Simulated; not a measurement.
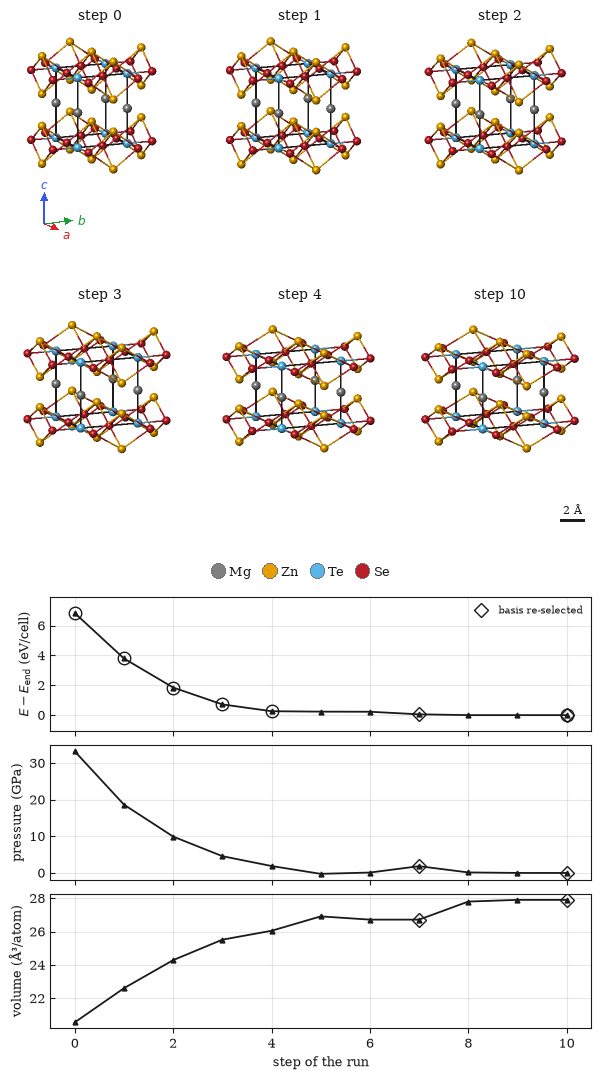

Frames of a relaxation of crystalline MgZn2TeSe2 (a generated structure, set up in P4/mmm) (coarse preliminary run), marked on the history of the run. Style: ball-and-stick. Shown: the cell of the calculation, slightly off an axis.

The calculation used an electronic-structure code, DFT PBE, scalar-relativistic, plane waves, PAW. Set-up: plane-wave cutoff 420 eV; k-point mesh 4 × 4 × 4; occupations gaussian; smearing width 0.1 eV; no spin polarisation; cell and atoms relaxed; force threshold 0.04 eV/Å; at most 70 steps.

Q: Describe the path.

A: The largest moves relative to the cell, 0.069 Å, are those of Zn atoms. Te and Se and Mg stay in place. Cell: a = b 4.543 → 5.606 Å (+23.4 %), c 5.977 → 5.327 Å (−10.9 %). Volume +35.7 %. Among the contacts that change: Se–Se 3.212 → 3.964 Å, Se–Te 2.271 → 2.803 Å, Se–Zn 2.789 → 3.121 Å, Mg–Te 2.989 → 2.664 Å. The space group stays P4/mmm (No. 123). The energy falls by 6.837 eV per cell of the calculation in 8 accepted moves (10 points after the start). Largest force component: 0.81 eV/Å at the start, 0.0026 eV/Å at the end. Pressure: 33.19 GPa at the start and −0.02 GPa at the end. At 2 points the geometry stayed and the basis and grid were re-selected for the new cell (energy shift of 0.173 eV per cell of the calculation at most each time). From step 0 to 1: Zn atoms move most (0.02 Å), volume +10.0 %, energy −3.040 eV per cell of the calculation. From step 1 to 2: volume +7.4 %, energy −1.947 eV per cell of the calculation. From step 2 to 3: Zn atoms move most (0.03 Å), volume +5.0 %, energy −1.130 eV per cell of the calculation. From step 3 to 4: Zn atoms move most (0.03 Å), volume +2.1 %, energy −0.456 eV per cell of the calculation. From step 4 to 10: Zn atoms move most (0.03 Å), volume +7.1 %, energy −0.263 eV per cell of the calculation.

| step | E − E(0), meV/atom | largest force component, eV/Å | pressure, GPa | volume, Å³/atom | note |
| --- | --- | --- | --- | --- | --- |
| 0 | 0.00 | 0.8070 | 33.19 | 20.560 |  |
| 1 | -506.74 | 0.3263 | 18.65 | 22.607 |  |
| 2 | -831.29 | 0.0150 | 9.92 | 24.291 |  |
| 3 | -1019.71 | 0.0531 | 4.57 | 25.517 |  |
| 4 | -1095.71 | 0.1204 | 1.88 | 26.051 |  |
| 5 | -1100.47 | 0.2093 | -0.26 | 26.914 |  |
| 6 | -1101.71 | 0.0349 | 0.09 | 26.720 |  |
| 7 | -1130.49 | 0.0369 | 1.83 | 26.720 | same geometry, new basis |
| 8 | -1139.33 | 0.0414 | 0.12 | 27.802 |  |
| 9 | -1139.39 | 0.0027 | -0.02 | 27.904 |  |
| 10 | -1139.57 | 0.0026 | -0.02 | 27.904 | same geometry, new basis |

Run time: the PBE cell relaxation behind this (6 atoms in its input) needed 1.9 min of wall time on one thread of Intel Xeon Platinum 8375C (Ice Lake), with a peak memory of 0.56 GiB. Command: `dft run input.yaml --threads 1 --pin off --max-ram 2560MiB --backend cpu --events-out ev --progress --plain --runs-dir out`. The host was shared, so the time is rough. The program was a development build.
